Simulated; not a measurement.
AlAs: geometry relaxation (part 1 of 2)

The run: geometry relaxation of AlAs (4 atoms in the cell). Method and program: DFT, PBE, plane waves, PAW, no spin polarisation.

The structure was built on a prototype by a generator. Figures and captions count atoms from 1; the log counts them from 0 in places.

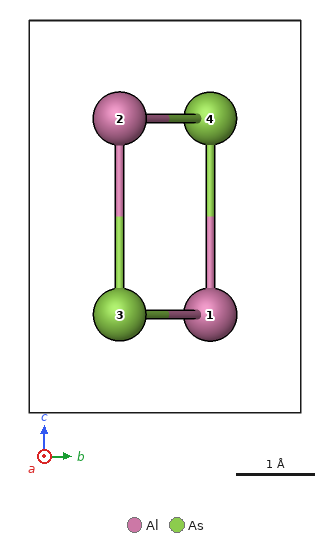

*The starting structure (ball-and-stick view of the cell of the calculation, along the a axis; atoms are numbered from 1 in the order of the input).*

Input file
```yaml
crystal:
  lattice:
    - [4.0644064708, 0.0, 0.0]
    - [-2.0322032354, 3.519879255, 0.0]
    - [0.0, 0.0, 5.0802381]
  atoms:
    - { symbol: Al, position: [0.3333333333, 0.6666666667, 0.25] }
    - { symbol: Al, position: [0.6666666667, 0.3333333333, 0.75] }
    - { symbol: As, position: [0.6666666667, 0.3333333333, 0.25] }
    - { symbol: As, position: [0.3333333333, 0.6666666667, 0.75] }
kpoints:
  mp_grid: { grid: [6, 6, 4] }
hamiltonian:
  xc: pbe
scf:
  occupations: { method: fermi_dirac, width: 0.02 }
relax:
  f_tol: 0.005
  cell: {}
```

Launched with:
```bash
dft run input.yaml --threads 2 --pin off --max-ram 2211MiB --backend cpu --events-out ev --progress --plain --runs-dir out
```

Output
```
Engine: dft, x86_64-unknown-linux-gnu
Pseudopotentials: kind: paw
Pseudopotential: Al, paw, valence charge 3, recommended cutoff 420 eV (normal), Al.paw
Pseudopotential: As, paw, valence charge 15, recommended cutoff 420 eV (normal), As.paw
Functional definition: PBE
  parameter kappa = 0.804
  parameter beta = 0.06672455060314922
  exchange = pbe_x(kappa = kappa, mu = beta*pi^2/3)
  correlation = pbe_c(beta = beta)
Crystal: 4 atoms, lattice volume = 72.679 Å³
Basis set: ecut = 420 eV, 1397 PW (Γ), exchange–correlation on 60×60×72 points (8 copies of the dense FFT grid, shifted against one another)
Bands: 22, of which v1, the nominal top of the filled ones, is band 18 counted from 1 (17 counted from 0)
Symmetry: 24 space group operations
Space group: P63/mmc (ITA 194), of the structure as read, at distance tolerance 4.2e-5 Å
k-points: 21 of 144
Non-local potential: Al, projectors of the file, l = 0: 2, l = 1: 2, l = 2: 1
Non-local potential: As, projectors of the file, l = 0: 2, l = 1: 2, l = 2: 3, l = 3: 1
PAW form: soft (Blöchl's): semilocal exchange-correlation on the pseudo side does not see the compensation charge
PAW one-centre angular grid: Al, 110 points (default); XC on 64 Gauss nodes
PAW one-centre angular grid: As, 590 points (default); XC on 64 Gauss nodes
Initial density: superposition of atomic densities (neutral atoms: chi_scale 0, normalization atom), corrected by the library's trained network
Initial wavefunctions: pseudopotential atomic-orbital guess
Functional: x = pbe(κ = 0.804, μ = 0.2195149727645171), c = pbe(β = 0.06672455060314922)
SCF iter   1: F=—  HF=-10787.122567 eV  |F-HF|=—  |Δ(HF+E_count)|=         —  Δρ=2.79e-3  dr2=5.96e-3  ethr=1.77e-3  ⟨swp⟩=6.5  Hψ=2248  notcnv=0
preconditioner: auto → LDOS  [metal: Δε(μ)=0.036 eV  Ē_g=8.941 eV  σ=0.020 eV  W_gap=0.39  n_scr=20 (ndim 8)  ℏωp=17.4 eV  f_vac=0.012  D(μ)=3.21/eV (n_scr^D=22)  β→1.0]
SCF iter   2: F=—  HF=-10787.120156 eV  |F-HF|=—  |Δ(HF+E_count)|=   2.41e-3  Δρ=1.16e-3  dr2=4.10e-4  ethr=1.66e-5  ⟨swp⟩=2.0  Hψ=1092  notcnv=0
SCF iter   3: F=—  HF=-10787.120407 eV  |F-HF|=—  |Δ(HF+E_count)|=   2.51e-4  Δρ=4.38e-4  dr2=1.17e-4  ethr=1.14e-6  ⟨swp⟩=2.0  Hψ=924  notcnv=0
SCF iter   4: F=—  HF=-10787.120364 eV  |F-HF|=—  |Δ(HF+E_count)|=   4.28e-5  Δρ=2.15e-4  dr2=3.26e-5  ethr=3.26e-7  ⟨swp⟩=2.0  Hψ=834  notcnv=0
SCF iter   5: F=—  HF=-10787.120474 eV  |F-HF|=—  |Δ(HF+E_count)|=   1.10e-4  Δρ=5.79e-5  dr2=2.18e-6  ethr=9.04e-8  ⟨swp⟩=2.0  Hψ=841  notcnv=0
SCF iter   6: F=-10787.120475 eV  HF=-10787.120475 eV  |F-HF|=6.08e-9  |Δ(HF+E_count)|=   1.76e-7  Δρ=8.16e-6  dr2=3.48e-8  ethr=2.78e-10  ⟨swp⟩=3.0  Hψ=1935  notcnv=0
SCF 1 converged in 6 iterations: F = -10787.120475 eV  dr2 = 3.48e-8
  greatest PAW one-centre occupation: 0.999 electrons in one spin orbital (limit 2), on the As atom at site 3 (counted from 0), in its partial waves of l = 2
relax step   1: F+E_penalty+E_count = -10787.12047463 eV  Δ(F+E_penalty+E_count) = +0.000e0 eV  max|allowed force component| = 3.701e-17 eV/Å  Δτ_max = 0.0000 Å  P = +21.208 GPa  Ω = 72.679 Å³  (6 SCF iters, dr2 threshold 1.00e-7 eV, accepted)
Crystal: 4 atoms, lattice volume = 80.898 Å³
Basis set: ecut = 420 eV, 1583 PW (Γ), exchange–correlation on 60×60×72 points (8 copies of the dense FFT grid, shifted against one another)
Initial density: handed on by an earlier stage of this run
Initial wavefunctions: those handed on with the density
iter 1 solved again at ethr=8.26e-5 eV; its pass at ethr=3.10e-3 eV (dr2=2.97e-2 eV) is discarded
SCF iter   1: F=—  HF=-10787.872098 eV  |F-HF|=—  |Δ(HF+E_count)|=         —  Δρ=4.70e-3  dr2=2.98e-2  ethr=8.26e-5  ⟨swp⟩=2.0  Hψ=2958  notcnv=0
preconditioner: auto → LDOS  [metal: Δε(μ)=0.028 eV  Ē_g=8.436 eV  σ=0.020 eV  W_gap=0.33  n_scr=22 (ndim 8)  ℏωp=16.5 eV  f_vac=0.039  D(μ)=2.55/eV (n_scr^D=22)  β→1.0]
SCF iter   2: F=—  HF=-10787.865277 eV  |F-HF|=—  |Δ(HF+E_count)|=   6.82e-3  Δρ=1.63e-3  dr2=2.46e-3  ethr=8.26e-5  ⟨swp⟩=2.3  Hψ=702  notcnv=0
SCF iter   3: F=—  HF=-10787.866421 eV  |F-HF|=—  |Δ(HF+E_count)|=   1.14e-3  Δρ=6.40e-4  dr2=5.43e-4  ethr=6.83e-6  ⟨swp⟩=2.0  Hψ=924  notcnv=0
SCF iter   4: F=—  HF=-10787.865990 eV  |F-HF|=—  |Δ(HF+E_count)|=   4.32e-4  Δρ=2.57e-4  dr2=3.65e-5  ethr=1.51e-6  ⟨swp⟩=2.0  Hψ=921  notcnv=0
SCF iter   5: F=—  HF=-10787.865989 eV  |F-HF|=—  |Δ(HF+E_count)|=   3.33e-7  Δρ=5.04e-5  dr2=1.85e-6  ethr=1.01e-7  ⟨swp⟩=2.0  Hψ=841  notcnv=0
SCF iter   6: F=-10787.865991 eV  HF=-10787.865991 eV  |F-HF|=2.42e-8  |Δ(HF+E_count)|=   1.61e-6  Δρ=1.13e-5  dr2=7.92e-8  ethr=1.11e-9  ⟨swp⟩=5.0  Hψ=1848  notcnv=0
SCF 2 converged in 6 iterations: F = -10787.865991 eV  dr2 = 7.92e-8
relax step   2: F+E_penalty+E_count = -10787.86599108 eV  Δ(F+E_penalty+E_count) = -7.455e-1 eV  max|allowed force component| = 2.220e-16 eV/Å  Δτ_max = 0.0000 Å  P = +8.066 GPa  Ω = 80.898 Å³  energy of the carried Pulay correction = -1.833e-3 eV  (6 SCF iters, dr2 threshold 4.00e-7 eV, accepted)
Crystal: 4 atoms, lattice volume = 86.985 Å³
Basis set: ecut = 420 eV, 1693 PW (Γ), exchange–correlation on 60×60×72 points (8 copies of the dense FFT grid, shifted against one another)
iter 1 solved again at ethr=3.83e-5 eV; its pass at ethr=3.10e-3 eV (dr2=1.38e-2 eV) is discarded
SCF iter   1: F=—  HF=-10788.065017 eV  |F-HF|=—  |Δ(HF+E_count)|=         —  Δρ=2.99e-3  dr2=1.38e-2  ethr=3.83e-5  ⟨swp⟩=2.0  Hψ=3191  notcnv=0
preconditioner: auto → LDOS  [insulator: Δε(μ)=0.103 eV  Ē_g=8.134 eV  σ=0.020 eV  W_gap=0.62  n_scr=22 (ndim 8)  ℏωp=15.9 eV  f_vac=0.039  D(μ)=2.54/eV (n_scr^D=22)  ε∞_Penn≈4.8  β→1.0]
SCF iter   2: F=—  HF=-10788.061959 eV  |F-HF|=—  |Δ(HF+E_count)|=   3.06e-3  Δρ=9.41e-4  dr2=9.51e-4  ethr=3.83e-5  ⟨swp⟩=2.3  Hψ=710  notcnv=0
SCF iter   3: F=—  HF=-10788.062420 eV  |F-HF|=—  |Δ(HF+E_count)|=   4.61e-4  Δρ=3.09e-4  dr2=1.36e-4  ethr=2.64e-6  ⟨swp⟩=2.0  Hψ=894  notcnv=0
SCF iter   4: F=—  HF=-10788.062148 eV  |F-HF|=—  |Δ(HF+E_count)|=   2.72e-4  Δρ=1.32e-4  dr2=1.23e-5  ethr=3.77e-7  ⟨swp⟩=2.0  Hψ=843  notcnv=0
SCF iter   5: F=—  HF=-10788.062157 eV  |F-HF|=—  |Δ(HF+E_count)|=   8.88e-6  Δρ=3.46e-5  dr2=1.21e-6  ethr=3.42e-8  ⟨swp⟩=2.0  Hψ=841  notcnv=0
SCF iter   6: F=-10788.062158 eV  HF=-10788.062158 eV  |F-HF|=1.49e-8  |Δ(HF+E_count)|=   9.35e-7  Δρ=6.51e-6  dr2=4.74e-8  ethr=1.11e-9  ⟨swp⟩=5.0  Hψ=1813  notcnv=0
SCF 3 converged in 6 iterations: F = -10788.062158 eV  dr2 = 4.74e-8
relax step   3: F+E_penalty+E_count = -10788.06215818 eV  Δ(F+E_penalty+E_count) = -1.962e-1 eV  max|allowed force component| = 1.388e-16 eV/Å  Δτ_max = 0.0000 Å  P = +1.878 GPa  Ω = 86.985 Å³  energy of the carried Pulay correction = -3.072e-3 eV  (6 SCF iters, dr2 threshold 4.00e-7 eV, accepted)
Crystal: 4 atoms, lattice volume = 88.486 Å³
Basis set: ecut = 420 eV, 1741 PW (Γ), exchange–correlation on 60×60×72 points (8 copies of the dense FFT grid, shifted against one another)
iter 1 solved again at ethr=3.00e-6 eV; its pass at ethr=3.10e-3 eV (dr2=1.08e-3 eV) is discarded
SCF iter   1: F=—  HF=-10788.091048 eV  |F-HF|=—  |Δ(HF+E_count)|=         —  Δρ=1.15e-3  dr2=1.17e-3  ethr=3.00e-6  ⟨swp⟩=2.2  Hψ=3136  notcnv=0
preconditioner: auto → LDOS  [insulator: Δε(μ)=0.184 eV  Ē_g=8.102 eV  σ=0.020 eV  W_gap=0.88  n_scr=22 (ndim 8)  ℏωp=15.8 eV  f_vac=0.035  D(μ)=0.65/eV (n_scr^D=2)  ε∞_Penn≈4.8  β→1.0]
SCF iter   2: F=—  HF=-10788.090907 eV  |F-HF|=—  |Δ(HF+E_count)|=   1.41e-4  Δρ=1.94e-4  dr2=2.88e-5  ethr=3.00e-6  ⟨swp⟩=2.0  Hψ=631  notcnv=0
SCF iter   3: F=—  HF=-10788.090751 eV  |F-HF|=—  |Δ(HF+E_count)|=   1.56e-4  Δρ=3.82e-5  dr2=1.05e-6  ethr=7.99e-8  ⟨swp⟩=2.0  Hψ=841  notcnv=0
SCF iter   4: F=-10788.090749 eV  HF=-10788.090750 eV  |F-HF|=5.79e-7  |Δ(HF+E_count)|=   9.34e-7  Δρ=1.67e-5  dr2=3.72e-7  ethr=1.11e-9  ⟨swp⟩=5.0  Hψ=2031  notcnv=0
SCF 4 converged in 4 iterations: F = -10788.090749 eV  dr2 = 3.72e-7
relax step   4: F+E_penalty+E_count = -10788.09074935 eV  Δ(F+E_penalty+E_count) = -2.859e-2 eV  max|allowed force component| = 7.907e-17 eV/Å  Δτ_max = 0.0000 Å  P = +0.755 GPa  Ω = 88.486 Å³  energy of the carried Pulay correction = -3.367e-3 eV  (4 SCF iters, dr2 threshold 4.00e-7 eV, accepted)
Crystal: 4 atoms, lattice volume = 89.649 Å³
Basis set: ecut = 420 eV, 1753 PW (Γ), exchange–correlation on 60×60×72 points (8 copies of the dense FFT grid, shifted against one another)
iter 1 solved again at ethr=2.52e-6 eV; its pass at ethr=3.10e-3 eV (dr2=9.07e-4 eV) is discarded
SCF iter   1: F=—  HF=-10788.095958 eV  |F-HF|=—  |Δ(HF+E_count)|=         —  Δρ=9.57e-4  dr2=9.04e-4  ethr=2.52e-6  ⟨swp⟩=2.1  Hψ=3048  notcnv=0
preconditioner: auto → LDOS  [insulator: Δε(μ)=0.237 eV  Ē_g=8.072 eV  σ=0.020 eV  W_gap=0.85  n_scr=22 (ndim 8)  ℏωp=15.7 eV  f_vac=0.035  D(μ)=0.60/eV (n_scr^D=2)  ε∞_Penn≈4.8  β→1.0]
SCF iter   2: F=—  HF=-10788.095843 eV  |F-HF|=—  |Δ(HF+E_count)|=   1.15e-4  Δρ=1.75e-4  dr2=2.62e-5  ethr=2.51e-6  ⟨swp⟩=2.0  Hψ=631  notcnv=0
SCF iter   3: F=—  HF=-10788.095688 eV  |F-HF|=—  |Δ(HF+E_count)|=   1.55e-4  Δρ=5.11e-5  dr2=4.22e-6  ethr=7.29e-8  ⟨swp⟩=2.0  Hψ=842  notcnv=0
SCF iter   4: F=-10788.095683 eV  HF=-10788.095683 eV  |F-HF|=5.28e-8  |Δ(HF+E_count)|=   5.12e-6  Δρ=1.27e-5  dr2=1.71e-7  ethr=1.11e-9  ⟨swp⟩=4.0  Hψ=2240  notcnv=0
SCF 5 converged in 4 iterations: F = -10788.095683 eV  dr2 = 1.71e-7
relax step   5: F+E_penalty+E_count = -10788.09568324 eV  Δ(F+E_penalty+E_count) = -4.934e-3 eV  max|allowed force component| = 1.712e-16 eV/Å  Δτ_max = 0.0000 Å  P = +0.106 GPa  Ω = 89.649 Å³  energy of the carried Pulay correction = -3.593e-3 eV  (4 SCF iters, dr2 threshold 4.00e-7 eV, accepted)
Crystal: 4 atoms, lattice volume = 89.757 Å³
iter 1 solved again at ethr=1.96e-7 eV; its pass at ethr=3.10e-3 eV (dr2=7.07e-5 eV) is discarded
SCF iter   1: F=—  HF=-10788.096545 eV  |F-HF|=—  |Δ(HF+E_count)|=         —  Δρ=3.27e-4  dr2=1.05e-4  ethr=1.96e-7  ⟨swp⟩=3.0  Hψ=3051  notcnv=0
preconditioner: auto → LDOS  [insulator: Δε(μ)=0.229 eV  Ē_g=8.059 eV  σ=0.020 eV  W_gap=0.87  n_scr=22 (ndim 8)  ℏωp=15.7 eV  f_vac=0.035  D(μ)=0.62/eV (n_scr^D=2)  ε∞_Penn≈4.8  β→1.0]
SCF iter   2: F=—  HF=-10788.096358 eV  |F-HF|=—  |Δ(HF+E_count)|=   1.87e-4  Δρ=6.89e-5  dr2=4.52e-6  ethr=1.96e-7  ⟨swp⟩=2.0  Hψ=631  notcnv=0
SCF iter   3: F=—  HF=-10788.096358 eV  |F-HF|=—  |Δ(HF+E_count)|=   4.74e-7  Δρ=1.75e-5  dr2=5.24e-7  ethr=6.52e-10  ⟨swp⟩=5.7  Hψ=2102  notcnv=0
SCF iter   4: F=-10788.096357 eV  HF=-10788.096357 eV  |F-HF|=7.66e-9  |Δ(HF+E_count)|=   3.87e-7  Δρ=4.01e-6  dr2=1.49e-8  ethr=6.52e-10  ⟨swp⟩=5.0  Hψ=2042  notcnv=0
SCF 6 converged in 4 iterations: F = -10788.096357 eV  dr2 = 1.49e-8
relax step   6: F+E_penalty+E_count = -10788.09635726 eV  Δ(F+E_penalty+E_count) = -6.740e-4 eV  max|allowed force component| = 5.320e-17 eV/Å  Δτ_max = 0.0000 Å  P = -0.062 GPa  Ω = 89.757 Å³  energy of the carried Pulay correction = -3.613e-3 eV  (4 SCF iters, dr2 threshold 2.35e-7 eV, accepted)
Crystal: 4 atoms, lattice volume = 89.666 Å³
iter 1 solved again at ethr=4.99e-9 eV; its pass at ethr=3.10e-3 eV (dr2=1.80e-6 eV) is discarded
SCF iter   1: F=—  HF=-10788.096560 eV  |F-HF|=—  |Δ(HF+E_count)|=         —  Δρ=3.59e-5  dr2=1.62e-6  ethr=4.99e-9  ⟨swp⟩=3.0  Hψ=2923  notcnv=0
preconditioner: auto → LDOS  [insulator: Δε(μ)=0.227 eV  Ē_g=8.063 eV  σ=0.020 eV  W_gap=0.87  n_scr=22 (ndim 8)  ℏωp=15.7 eV  f_vac=0.034  D(μ)=0.62/eV (n_scr^D=2)  ε∞_Penn≈4.8  β→1.0]
SCF iter   2: F=—  HF=-10788.096398 eV  |F-HF|=—  |Δ(HF+E_count)|=   1.62e-4  Δρ=1.19e-5  dr2=1.81e-7  ethr=4.50e-9  ⟨swp⟩=2.0  Hψ=842  notcnv=0
SCF iter   3: F=—  HF=-10788.096397 eV  |F-HF|=—  |Δ(HF+E_count)|=   8.60e-8  Δρ=4.56e-6  dr2=3.56e-8  ethr=5.04e-10  ⟨swp⟩=2.0  Hψ=842  notcnv=0
SCF iter   4: F=-10788.096397 eV  HF=-10788.096397 eV  |F-HF|=7.05e-9  |Δ(HF+E_count)|=   2.94e-8  Δρ=1.66e-6  dr2=5.13e-9  ethr=5.54e-11  ⟨swp⟩=4.4  Hψ=1708  notcnv=0
SCF 7 converged in 4 iterations: F = -10788.096397 eV  dr2 = 5.13e-9
relax step   7: F+E_penalty+E_count = -10788.09639740 eV  Δ(F+E_penalty+E_count) = -4.014e-5 eV  max|allowed force component| = 8.095e-17 eV/Å  Δτ_max = 0.0000 Å  P = +0.000 GPa  Ω = 89.666 Å³  energy of the carried Pulay correction = -3.595e-3 eV  (4 SCF iters, dr2 threshold 1.99e-8 eV, accepted)
Basis set: ecut = 420 eV, 1753 PW (Γ), exchange–correlation on 60×60×80 points (8 copies of the dense FFT grid, shifted against one another)
Initial wavefunctions: pseudopotential atomic-orbital guess (no wavefunctions were taken with the density)
iter 1 solved again at ethr=4.75e-8 eV; its pass at ethr=3.10e-3 eV (dr2=1.71e-5 eV) is discarded
SCF iter   1: F=—  HF=-10788.110211 eV  |F-HF|=—  |Δ(HF+E_count)|=         —  Δρ=3.20e-4  dr2=1.26e-5  ethr=4.75e-8  ⟨swp⟩=3.0  Hψ=3393  notcnv=0
preconditioner: auto → LDOS  [insulator: Δε(μ)=0.226 eV  Ē_g=8.062 eV  σ=0.020 eV  W_gap=0.86  n_scr=22 (ndim 8)  ℏωp=15.7 eV  f_vac=0.033  D(μ)=0.62/eV (n_scr^D=2)  ε∞_Penn≈4.8  β→1.0]
SCF iter   2: F=—  HF=-10788.110378 eV  |F-HF|=—  |Δ(HF+E_count)|=   1.67e-4  Δρ=2.46e-5  dr2=3.96e-7  ethr=3.50e-8  ⟨swp⟩=2.0  Hψ=844  notcnv=0
SCF iter   3: F=—  HF=-10788.110375 eV  |F-HF|=—  |Δ(HF+E_count)|=   2.55e-6  Δρ=1.51e-5  dr2=2.51e-7  ethr=1.10e-9  ⟨swp⟩=2.0  Hψ=844  notcnv=0
SCF iter   4: F=—  HF=-10788.110375 eV  |F-HF|=—  |Δ(HF+E_count)|=   3.13e-7  Δρ=3.48e-6  dr2=4.53e-9  ethr=6.98e-10  ⟨swp⟩=2.0  Hψ=841  notcnv=0
SCF iter   5: F=—  HF=-10788.110375 eV  |F-HF|=—  |Δ(HF+E_count)|=   1.53e-8  Δρ=6.81e-7  dr2=3.36e-10  ethr=1.26e-11  ⟨swp⟩=2.0  Hψ=841  notcnv=0
SCF iter   6: F=-10788.110375 eV  HF=-10788.110375 eV  |F-HF|=3.64e-12  |Δ(HF+E_count)|=  2.93e-10  Δρ=7.56e-8  dr2=2.91e-12  ethr=1.00e-12  ⟨swp⟩=5.0  Hψ=1768  notcnv=0
SCF 8 converged in 6 iterations: F = -10788.110375 eV  dr2 = 2.91e-12
```

The PBE relaxation behind this (4 atoms in its input) took 44 s of wall time on 2 threads (processor not recorded). The program was a development build.
